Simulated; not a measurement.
System: Gd₂Zn₂F (slab).

```
CELL_PARAMETERS angstrom
3.61150 0.00000 0.00000
0.00000 3.61150 0.00000
0.00000 0.00000 24.41725
ATOMIC_POSITIONS crystal
Zn 0.50000 0.50000 0.34811
Gd 0.00000 0.00000 0.42207
Zn 0.50000 0.50000 0.49776
Gd 0.00000 0.00000 0.57480
F 0.00000 0.50000 0.62914
```

Built by placing these elements on a known structure type; Hubbard U of 6 eV on Gd f only; spin-polarised.

Method: DFT PBE+U, scalar-relativistic, plane waves, PAW.

**What can the converged valence pseudo-density, electron localisation function and spin density tell about the bonding?**

Gd–F (2.24 Å): ρ at the midpoint is about 0.52 e/Å³; the ELF peaks at about 0.80 in the valence shell of F, 0.6 Å from its nucleus, and drops to about 0.15 between the two atoms: no localised pair shows between them.
The largest spin moments sit on Gd: +7.2 μB and +6.9 μB in one cell of 5 atoms: parallel moments (a ferromagnetic arrangement) in this solution. The cell of the calculation (5 atoms) carries 14.7 μB of net spin moment.

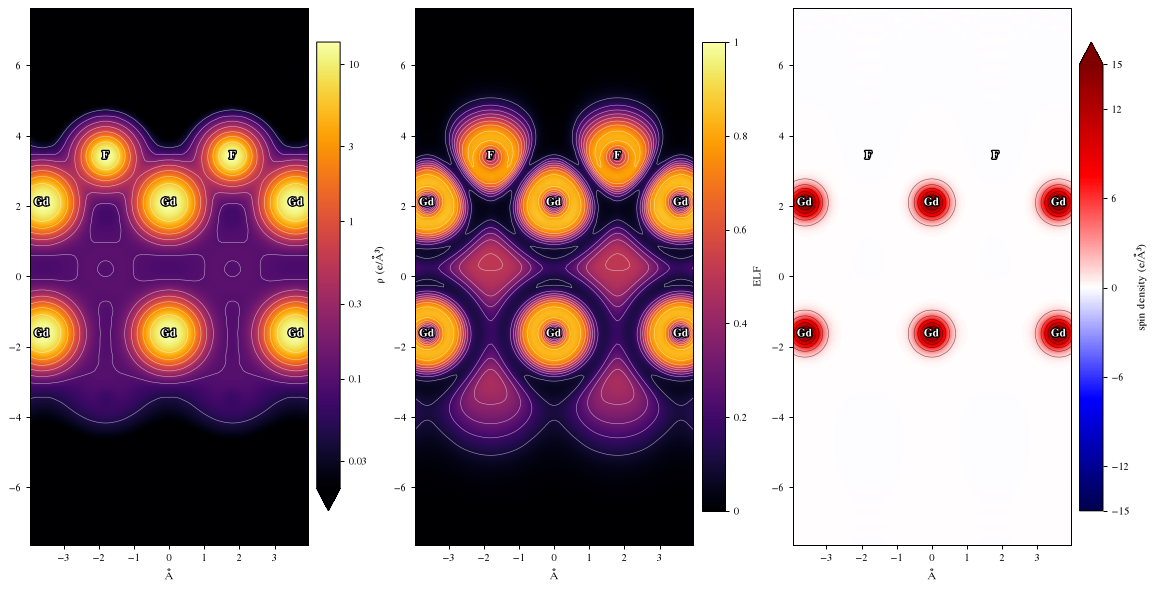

Computed valence pseudo-density, electron localisation function and spin density on the (100) plane of the calculation cell, a cut from vacuum to vacuum, in this order. 

In a PAW calculation such maps are meaningful between the atoms, not at the nuclei.

Timing: the PBE+U relaxation behind this (5 atoms in its input) needed 47 s on 4 threads of Intel Xeon Platinum 8488C (Sapphire Rapids), with a peak memory of 1.1 GiB. Command: `dft run input.yaml --threads 4 --pin off --max-ram 10240MiB --backend cpu --events-out ev --progress --plain --runs-dir out`. The host was shared, so the time is rough. The program was a development build.
